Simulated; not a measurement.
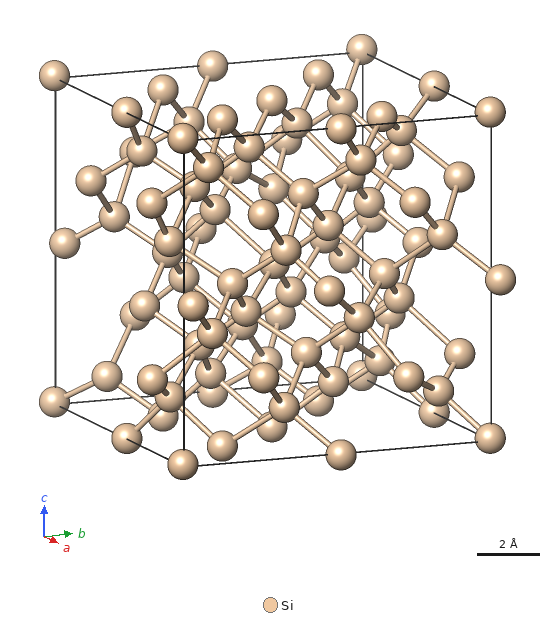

*The input geometry (ball-and-stick view of the cell of the calculation, seen slightly off an axis).*

Near neighbours in the crystal (not all of them lie inside the picture): Si has 4 Si at 1.79 to 2.79 Å; Si has 3 Si at 1.97 to 2.55 Å.

Single-point calculation, with input and output: Si$_{64}$

The run: single-point calculation of Si$_{64}$ (P1, 64 atoms in the cell). Method and program: DFT, PBEsol, PAW, plane waves.

The structure was built on a prototype by a generator.

Input file
```yaml
crystal:
  lattice:
    - [10.865579, 0.000000, 0.000000]
    - [0.000000, 10.865579, 0.000000]
    - [0.000000, 0.000000, 10.865579]
  atoms:
    - { symbol: Si, position: [0.989833, 0.000753, 0.005873] }
    - { symbol: Si, position: [0.020082, 0.021627, 0.495950] }
    - { symbol: Si, position: [0.993581, 0.513880, 0.994730] }
    - { symbol: Si, position: [0.982385, 0.481004, 0.497263] }
    - { symbol: Si, position: [0.514551, 0.017038, 0.992981] }
    - { symbol: Si, position: [0.500926, 0.970271, 0.514754] }
    - { symbol: Si, position: [0.520811, 0.486371, 0.992230] }
    - { symbol: Si, position: [0.495603, 0.504647, 0.486489] }
    - { symbol: Si, position: [0.136435, 0.110719, 0.103064] }
    - { symbol: Si, position: [0.130950, 0.136552, 0.589404] }
    - { symbol: Si, position: [0.137976, 0.630567, 0.106117] }
    - { symbol: Si, position: [0.133652, 0.654432, 0.634171] }
    - { symbol: Si, position: [0.626326, 0.111476, 0.134207] }
    - { symbol: Si, position: [0.634254, 0.105947, 0.612792] }
    - { symbol: Si, position: [0.626137, 0.642071, 0.138525] }
    - { symbol: Si, position: [0.643898, 0.618238, 0.622887] }
    - { symbol: Si, position: [0.246221, 0.246920, 0.991635] }
    - { symbol: Si, position: [0.253502, 0.258779, 0.493894] }
    - { symbol: Si, position: [0.249517, 0.751022, 0.997944] }
    - { symbol: Si, position: [0.256378, 0.768687, 0.497920] }
    - { symbol: Si, position: [0.740493, 0.233372, 0.995731] }
    - { symbol: Si, position: [0.752163, 0.261636, 0.493769] }
    - { symbol: Si, position: [0.771295, 0.739434, 0.971659] }
    - { symbol: Si, position: [0.743234, 0.759350, 0.482842] }
    - { symbol: Si, position: [0.348055, 0.359357, 0.133205] }
    - { symbol: Si, position: [0.358311, 0.369611, 0.636204] }
    - { symbol: Si, position: [0.377654, 0.897856, 0.134509] }
    - { symbol: Si, position: [0.365304, 0.867884, 0.619765] }
    - { symbol: Si, position: [0.871364, 0.380073, 0.127667] }
    - { symbol: Si, position: [0.886018, 0.379925, 0.612380] }
    - { symbol: Si, position: [0.873765, 0.881346, 0.138169] }
    - { symbol: Si, position: [0.903472, 0.880785, 0.623316] }
    - { symbol: Si, position: [0.269278, 0.975957, 0.251282] }
    - { symbol: Si, position: [0.276750, 0.999677, 0.738645] }
    - { symbol: Si, position: [0.247179, 0.504859, 0.251189] }
    - { symbol: Si, position: [0.245879, 0.486342, 0.731693] }
    - { symbol: Si, position: [0.784450, 0.987305, 0.226993] }
    - { symbol: Si, position: [0.729128, 0.008766, 0.756195] }
    - { symbol: Si, position: [0.739290, 0.507199, 0.260704] }
    - { symbol: Si, position: [0.750278, 0.492466, 0.751110] }
    - { symbol: Si, position: [0.355750, 0.141125, 0.359049] }
    - { symbol: Si, position: [0.392692, 0.116834, 0.842881] }
    - { symbol: Si, position: [0.361576, 0.615112, 0.364965] }
    - { symbol: Si, position: [0.370756, 0.630870, 0.882922] }
    - { symbol: Si, position: [0.894926, 0.136289, 0.378391] }
    - { symbol: Si, position: [0.887182, 0.127134, 0.886324] }
    - { symbol: Si, position: [0.875555, 0.622529, 0.383995] }
    - { symbol: Si, position: [0.890977, 0.621023, 0.870314] }
    - { symbol: Si, position: [0.994460, 0.261912, 0.251461] }
    - { symbol: Si, position: [0.999574, 0.258355, 0.753098] }
    - { symbol: Si, position: [0.002763, 0.730103, 0.218183] }
    - { symbol: Si, position: [0.979551, 0.760670, 0.746699] }
    - { symbol: Si, position: [0.517941, 0.251543, 0.261576] }
    - { symbol: Si, position: [0.506010, 0.241179, 0.745946] }
    - { symbol: Si, position: [0.491200, 0.735476, 0.242892] }
    - { symbol: Si, position: [0.499414, 0.749566, 0.735317] }
    - { symbol: Si, position: [0.119166, 0.367898, 0.382395] }
    - { symbol: Si, position: [0.116597, 0.385843, 0.857401] }
    - { symbol: Si, position: [0.112061, 0.892254, 0.398615] }
    - { symbol: Si, position: [0.124343, 0.881814, 0.874551] }
    - { symbol: Si, position: [0.627868, 0.357720, 0.377436] }
    - { symbol: Si, position: [0.630566, 0.366657, 0.880435] }
    - { symbol: Si, position: [0.636993, 0.851764, 0.379919] }
    - { symbol: Si, position: [0.622758, 0.864853, 0.889669] }
kpoints:
  mp_grid: { grid: [1, 1, 1], shift: [0.5, 0.5, 0.5] }
hamiltonian:
  xc: pbesol
scf:
  occupations: { method: fermi_dirac, width: 0.01 }
output:
  forces: true
  eigenvalues: true
  stress: true
  populations: true
  eigenstates: { kpoints: [[0.5, 0.5, 0.5]], e_range: [-6.0, 6.0], localisation: true }
```

Hardware: 7 threads of Arm Neoverse-V2, shared host.

Output
```
Pseudopotentials: kind: paw
Functional definition: PBEsol
  exchange = pbesol_x
  correlation = pbesol_c
Crystal: 64 atoms, lattice volume = 1282.799 Å³
Basis set: ecut = 420 eV, 25173 PW (Γ), exchange–correlation on 150×150×150 points (8 copies of the dense FFT grid, shifted against one another)
Bands: 192, of which v1, the nominal top of the filled ones, is band 128 counted from 1 (127 counted from 0)
Symmetry: 1 space group operations
Space group: P1 (ITA 1), of the structure as read, at distance tolerance 1.1e-4 Å
k-points: 1
Non-local potential: Si, projectors of the file, l = 0: 2, l = 1: 2, l = 2: 2
PAW form: soft (Blöchl's): semilocal exchange-correlation on the pseudo side does not see the compensation charge
PAW frozen core: Si, regenerated for the run's functional, and the local potential with it (the file was generated under x = pbe(κ = 0.804, μ = 0.2195149727645171), c = pbe(β = 0.06672455060314922))
PAW one-centre angular grid: Si, 110 points (default); XC on 64 Gauss nodes
Initial density: superposition of atomic densities (neutral atoms: chi_scale 0, normalization atom), corrected by the library's trained network
Initial wavefunctions: pseudopotential atomic-orbital guess
Functional: x = pbesol(κ = 0.804, μ = 0.12345679012345678), c = pbesol(β = 0.046)
SCF iter   1: F=—  HF=-39742.277240 eV  |F-HF|=—  |Δ(HF+E_count)|=         —  Δρ=2.85e-3  dr2=1.89e-1  ethr=1.77e-3  ⟨swp⟩=7.0  Hψ=887  notcnv=0  defer=35
preconditioner: auto → Resta (q_TF=auto, 2.086 Å⁻¹)  ε∞=5.7  [insulator: Δε(μ)=0.428 eV  Ē_g=7.624 eV  σ=0.010 eV  W_gap=1.00  n_scr=202 (ndim 8)  ℏωp=16.6 eV  f_vac=0.000  D(μ)=0.00/eV (n_scr^D=0)  ε∞_Penn≈5.7]
SCF iter   2: F=—  HF=-39742.251467 eV  |F-HF|=—  |Δ(HF+E_count)|=   2.58e-2  Δρ=1.56e-3  dr2=4.47e-2  ethr=7.37e-5  ⟨swp⟩=2.0  Hψ=240  notcnv=0  defer=56
SCF iter   3: F=—  HF=-39742.244388 eV  |F-HF|=—  |Δ(HF+E_count)|=   7.08e-3  Δρ=2.82e-4  dr2=2.71e-3  ethr=1.74e-5  ⟨swp⟩=4.0  Hψ=336  notcnv=0  defer=56
SCF iter   4: F=—  HF=-39742.244233 eV  |F-HF|=—  |Δ(HF+E_count)|=   1.55e-4  Δρ=1.12e-4  dr2=3.22e-4  ethr=1.06e-6  ⟨swp⟩=2.0  Hψ=246  notcnv=0  defer=56
SCF iter   5: F=—  HF=-39742.244294 eV  |F-HF|=—  |Δ(HF+E_count)|=   6.07e-5  Δρ=3.56e-5  dr2=4.70e-5  ethr=1.26e-7  ⟨swp⟩=2.0  Hψ=203  notcnv=0  defer=56
SCF iter   6: F=—  HF=-39742.243448 eV  |F-HF|=—  |Δ(HF+E_count)|=   8.45e-4  Δρ=1.04e-5  dr2=3.32e-6  ethr=1.84e-8  ⟨swp⟩=3.0  Hψ=312  notcnv=0  defer=56
SCF iter   7: F=—  HF=-39742.243449 eV  |F-HF|=—  |Δ(HF+E_count)|=   7.28e-7  Δρ=3.57e-6  dr2=7.15e-7  ethr=1.30e-9  ⟨swp⟩=2.0  Hψ=214  notcnv=0  defer=56
SCF iter   8: F=-39742.243449 eV  HF=-39742.243449 eV  |F-HF|=3.27e-8  |Δ(HF+E_count)|=   2.58e-8  Δρ=1.04e-6  dr2=5.56e-8  ethr=3.91e-11  ⟨swp⟩=18.0  Hψ=1423  notcnv=0
SCF 1 converged in 8 iterations: F = -39742.243449 eV  dr2 = 5.56e-8
  greatest PAW one-centre occupation: 0.674 electrons in one spin orbital (limit 2), on the Si atom at site 30 (counted from 0), in its partial waves of l = 0
NSCF: frozen V_eff on 1 k-points
SCF converged after 8 iterations
Free energy (F): -39742.243449 eV
Harris-Foulkes:  -39742.243449 eV  (|F-HF|=3.27e-8)
Internal energy: -39742.243449 eV  (E = F + TS)
E sigma→0 (E₀):  -39742.243449 eV
Fermi energy:    6.475287 eV
--- Per-component energies (eV) ---
  E_band       = 274.193397
  E_kinetic    = 2618.444032
  E_local      = -1924.178275  (includes V_loc(G=0)·N_el)
  E_nonlocal   = 1692.721727
  E_hartree    = 527.859795
  E_xc         = -3507.360765
  E_vxc        = -3006.189192  (∫ρ·V_xc dr)
  E_paw        = -31937.858496  (= ΣΔE_a)
  E_vpaw       = -162.324141  (= ΣTr[D̂ρ^β])
  E_aug_tail   = 0.000385  (compensation charges beyond the density's cutoff)
  E_ewald      = -7213.891734
  E_core_change = 2.019882  (= ΣΔE_core)
  E_smearing   = -0.000000  (= −TS)
  E_closure    = 0.000000  (closes the sum)
  Σ components = -39742.243449   (vs F -39742.243449, Δ=0.00e0)
--- Forces (eV/Å), atoms counted from 1 ---
  atom   1  Si     1.47971788    -1.05922294    -0.08332105
  atom   2  Si    -5.08430120    -0.96001685     0.79497922
  atom   3  Si     2.12084077    -2.66022871     1.74704400
  atom   4  Si     4.59966625     4.96154190    -2.96284055
  atom   5  Si    -1.67151399    -1.69161573     0.14751585
  atom   6  Si     1.28587759     1.85179143    -2.60130385
  atom   7  Si    -3.07789732     2.60609030     2.65220721
  atom   8  Si     0.48743002    -1.27836459     1.66945539
  atom   9  Si    -0.29330455     0.34282428     2.25984449
  atom  10  Si     2.14505256     1.72710023     6.20319634
  atom  11  Si    -0.56583324    -2.20071965     0.99047298
  atom  12  Si    -0.56365916    -1.96658572    -0.48216317
  atom  13  Si     1.28003204     0.94318960     0.41980868
  atom  14  Si    -1.35440433     2.40628696    -0.94995269
  atom  15  Si     2.21656296    -2.63918322    -3.41250624
  atom  16  Si    -1.94182496     1.02474407    -0.87914093
  atom  17  Si     0.06256240    -0.30256246    -1.97837758
  atom  18  Si     0.74205598     0.70946672    -0.48639000
  atom  19  Si     1.19631629     2.96270647    -0.38325686
  atom  20  Si    -2.59508814    -2.65832166    -2.25863821
  atom  21  Si     1.51984879     0.73708175     1.53591867
  atom  22  Si     1.64143569    -2.94171647     1.62437217
  atom  23  Si    -2.22725349     1.97575195     3.94430243
  atom  24  Si     6.97985588    -4.75124247     6.74066837
  atom  25  Si     3.24061970     0.59326886    -0.04621327
  atom  26  Si     4.47914341    -1.77140778    -2.69343130
  atom  27  Si     4.99696364    -4.77222895    -5.93943972
  atom  28  Si     2.61732874    -0.36282508     1.88005381
  atom  29  Si    -1.27369907     0.46708943    -0.68056285
  atom  30  Si    -4.26422753    -3.44348434     5.17787037
  atom  31  Si     7.56315088   -10.48614637    -9.20746484
  atom  32  Si    -4.39421674     3.10722545    -2.91042377
  atom  33  Si    -6.51097807     4.92004603     4.97971885
  atom  34  Si    -4.65664707    -0.15330121    -0.39867095
  atom  35  Si    -2.59833646    -1.91297614    -1.25875857
  atom  36  Si    -2.05197962     4.98037159     2.80861473
  atom  37  Si    -8.97471764     9.58746464     9.77472394
  atom  38  Si     3.40024243    -1.73400179     1.69380043
  atom  39  Si     0.78151466    -0.50153344    -0.28378871
  atom  40  Si     1.26290340    -0.32841954     0.05212023
  atom  41  Si     2.39038941    -1.56809657     0.10872086
  atom  42  Si    -0.55344945     0.85616990     4.32681665
  atom  43  Si     1.62291247     2.38896186     1.69969652
  atom  44  Si     1.79941199    -1.99204986    -1.94156686
  atom  45  Si    -2.47290863    -0.44571131    -0.91553435
  atom  46  Si    -2.01593234     0.39002857    -1.98098684
  atom  47  Si    -0.03997791     0.23019681    -1.75179577
  atom  48  Si    -1.79545445    -0.50090943    -2.79818671
  atom  49  Si     1.88824504    -0.88637524    -1.60572918
  atom  50  Si    -0.24724329    -1.63358943    -1.91483322
  atom  51  Si    -1.30128136     1.60028128     3.54565611
  atom  52  Si     4.09426047    -1.76818478     2.14555870
  atom  53  Si    -3.67884825    -2.38180497    -2.65636773
  atom  54  Si     1.65886292     1.92605894    -2.16076061
  atom  55  Si    -1.17066797     2.64501618     1.51457752
  atom  56  Si     0.25331586    -0.85007507     1.54691672
  atom  57  Si     0.03977196     1.72171149    -1.24379916
  atom  58  Si     0.57323885     0.09031122     2.27245280
  atom  59  Si     3.21922256    -4.34337696    -4.90430252
  atom  60  Si    -0.07405664     0.05387183    -0.52281260
  atom  61  Si    -0.19391455     4.47970180     0.43176085
  atom  62  Si     0.36841009    -1.08579746    -2.22718310
  atom  63  Si    -6.20262099     5.41671169    -6.17996782
  atom  64  Si    -0.16092543     0.32901377    -1.98836898
  max |Σ_I F_I| component: 4.34e-6 eV/Å
--- Stress (GPa, compression-positive) ---
        5.651766      -2.265819      -0.555570
       -2.265818       6.204307       1.103857
       -0.555570       1.103857       5.929776
  P = ⅓ Tr σ = 5.9286 GPa (59.286 kbar)
--- Band table (eV) ---
  k-point 0: bands = ["-5.6848", "-5.4914", "-5.3717", "-5.3169", "-5.2344", "-5.2174", "-4.9848", "-4.9472", "-4.2284", "-4.0140", "-3.8708", "-3.7718", "-3.7691", "-3.7110", "-3.6136", "-3.5790", "-3.4313", "-3.3540", "-3.3400", "-3.2280", "-3.1574", "-3.0932", "-3.0026", "-2.9952", "-2.9243", "-2.8881", "-2.8277", "-2.7358", "-2.7024", "-2.5970", "-2.4419", "-2.3281", "-1.1494", "-0.9839", "-0.8576", "-0.7683", "-0.6619", "-0.5990", "-0.5804", "-0.5138",
      "-0.4768", "-0.4173", "-0.3624", "-0.3274", "-0.2604", "-0.1986", "-0.1494", "-0.1124", "0.0473", "0.1034", "0.1686", "0.2486", "0.2995", "0.3879", "0.4459", "0.5079", "1.6282", "1.7171", "1.8083", "1.8566", "1.9174", "2.0096", "2.0971", "2.1376", "2.1669", "2.2061", "2.2326", "2.2639", "2.2922", "2.3504", "2.3738", "2.4253", "2.4643", "2.4767", "2.5154", "2.5559", "2.6159", "2.6665", "2.7034", "2.7758",
      "2.7913", "2.8274", "2.8590", "2.9331", "2.9856", "3.0558", "3.0988", "3.1643", "3.4424", "3.4919", "3.5287", "3.6259", "3.6730", "3.6914", "3.7490", "3.7839", "3.8101", "3.8185", "3.9047", "3.9515", "3.9821", "4.0326", "4.0998", "4.1392", "4.1956", "4.2631", "4.2923", "4.3721", "4.4347", "4.4443", "4.4880", "4.5721", "4.9775", "5.0126", "5.0546", "5.1475", "5.2888", "5.3268", "5.4264", "5.6057",
      "5.6499", "5.7405", "5.7848", "5.8592", "5.9578", "6.0590", "6.2287", "6.2812", "6.6694", "6.8090", "6.8443", "6.8881", "6.9681", "7.0625", "7.0759", "7.1376", "7.2258", "7.2677", "7.3107", "7.3449", "7.3660", "7.4325", "7.4720", "7.5101", "7.5608", "7.5920", "7.6322", "7.6746", "7.7281", "7.7678", "7.8123", "7.8488", "7.9400", "7.9763", "8.0339", "8.0448", "8.0804", "8.1655", "8.2895", "8.3844",
      "8.9756", "9.0295", "9.1218", "9.2405", "9.2614", "9.2818", "9.3416", "9.3898", "9.4381", "9.5092", "9.6353", "9.6617", "9.7043", "9.7332", "9.7523", "9.8462", "9.9518", "9.9712", "10.0269", "10.0419", "10.0986", "10.1615", "10.2210", "10.2588", "10.2694", "10.3101", "10.3401", "10.3716", "10.4741", "10.5033", "10.5267", "10.5334"]
--- Löwdin populations: 64 sites ---
  site symbol       q [e]
     0     Si      3.9573
     1     Si      3.9295
     2     Si      3.9601
     3     Si      4.0194
     4     Si      3.9316
     5     Si      4.0115
     6     Si      4.0070
     7     Si      3.9522
     8     Si      3.9902
     9     Si      3.9410
    10     Si      3.9466
    11     Si      3.9602
    12     Si      3.9219
    13     Si      3.9519
    14     Si      3.9636
    15     Si      3.9647
    16     Si      3.9553
    17     Si      3.9346
    18     Si      3.9536
    19     Si      3.9314
    20     Si      3.9525
    21     Si      3.9598
    22     Si      3.9461
    23     Si      3.9321
    24     Si      3.9733
    25     Si      3.9804
    26     Si      3.9785
    27     Si      3.9294
    28     Si      3.9741
    29     Si      3.9344
    30     Si      3.9599
    31     Si      4.0046
    32     Si      3.9484
    33     Si      3.9679
    34     Si      3.9558
    35     Si      3.9651
    36     Si      3.9645
    37     Si      3.9743
    38     Si      3.9580
    39     Si      3.9653
    40     Si      3.9568
    41     Si      3.9426
    42     Si      3.9345
    43     Si      3.9964
    44     Si      3.9271
    45     Si      3.9666
    46     Si      3.9284
    47     Si      3.9357
    48     Si      3.9748
    49     Si      3.9509
    50     Si      3.9254
    51     Si      3.9350
    52     Si      3.9343
    53     Si      3.9560
    54     Si      3.9645
    55     Si      3.9657
    56     Si      3.9466
    57     Si      3.9499
    58     Si      3.9878
    59     Si      3.9637
    60     Si      3.9676
    61     Si      3.9423
    62     Si      3.9892
    63     Si      3.9464
  spilling = 0.010560 (of n_electrons = 256.000000)
```

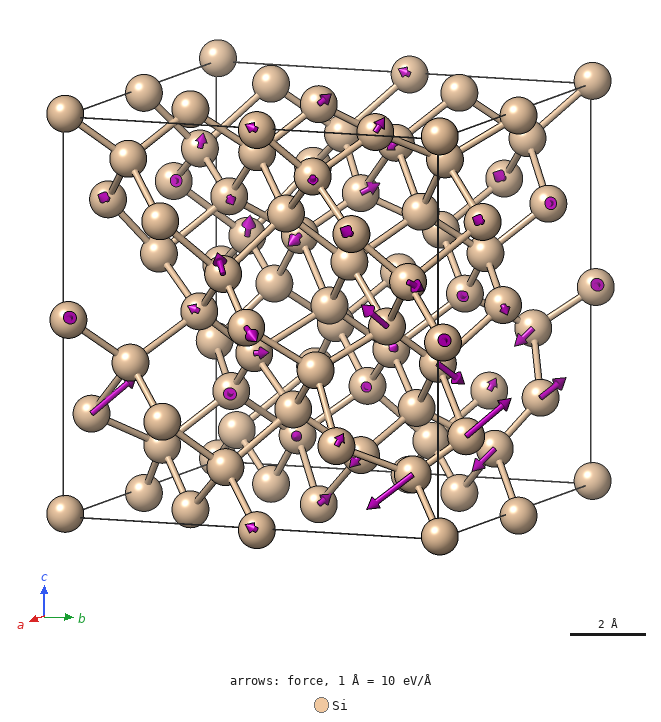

*Forces on the atoms as pink arrows (ball-and-stick view of the cell of the calculation, seen slightly off an axis); the smallest are left out.*

The largest act on Si37 (16.37 eV/Å); Si31 (15.87 eV/Å); Si24 (10.80 eV/Å); Si63 (10.30 eV/Å), among others. Atoms are counted from 1 in the order of the input and aren't labelled in the picture. 

Summary

- outcome: converged
- space group (tolerance 0.01 Å): P1 (1)
- electrons treated: 256
- free energy: −39742.2434 eV
- Fermi energy: 6.475 eV
- pressure: 5.93 GPa
- largest force (length of the vector): 16.371 eV/Å
- wall time: 11 s (CPU time 62 s)
- peak memory: 1.9 GiB

Notes

The k-point mesh may be coarse for a cell of this size, so the results may not be converged.
